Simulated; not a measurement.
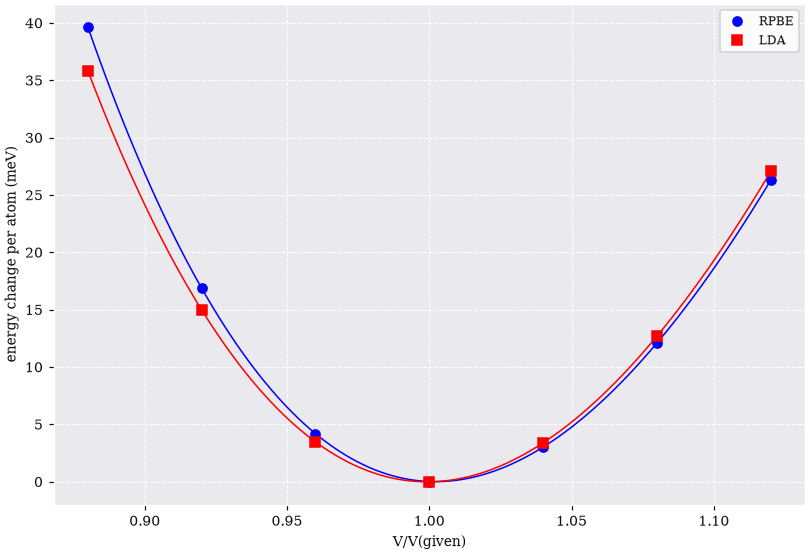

The plot gives the computed energy change per atom against V/V(given), with one curve for each functional, for Ca (space group P6/mmm).

Computed with an electronic-structure code: plane-wave DFT, scalar-relativistic PAW made under PBE with cores redone for the functional, no dispersion; the given relaxed cell is scaled uniformly, energy at zero smearing counts from the unscaled cell, pressure at the given Fermi-Dirac smearing is positive in compression. All runs: no spin polarisation.

```
       setting   value
   wave cutoff  420 eV
smearing width  0.1 eV
```

Settings that differ: RPBE: k mesh 7×7×9; LDA: k mesh 7×7×10; V(given) differs: RPBE 44.98 Å³/atom, LDA 38.45 Å³/atom.

Tabulate the plotted points.

RPBE:
```csv
V/V(given),energy change per atom (meV)
0.88,39.64
0.92,16.89
0.96,4.18
1.00,0.00
1.04,3.02
1.08,12.11
1.12,26.28
```

LDA:
```csv
V/V(given),energy change per atom (meV)
0.88,35.84
0.92,14.96
0.96,3.49
1.00,0.00
1.04,3.38
1.08,12.68
1.12,27.06
```

Time and hardware: 14 timed runs behind this (inputs of 3 atoms) needed 1.1 to 3.6 s of wall time each (median 1.7 s), on 2 threads of Intel Xeon 6975P-C (Granite Rapids). The hosts were shared, so the times are rough. The program was a development build.
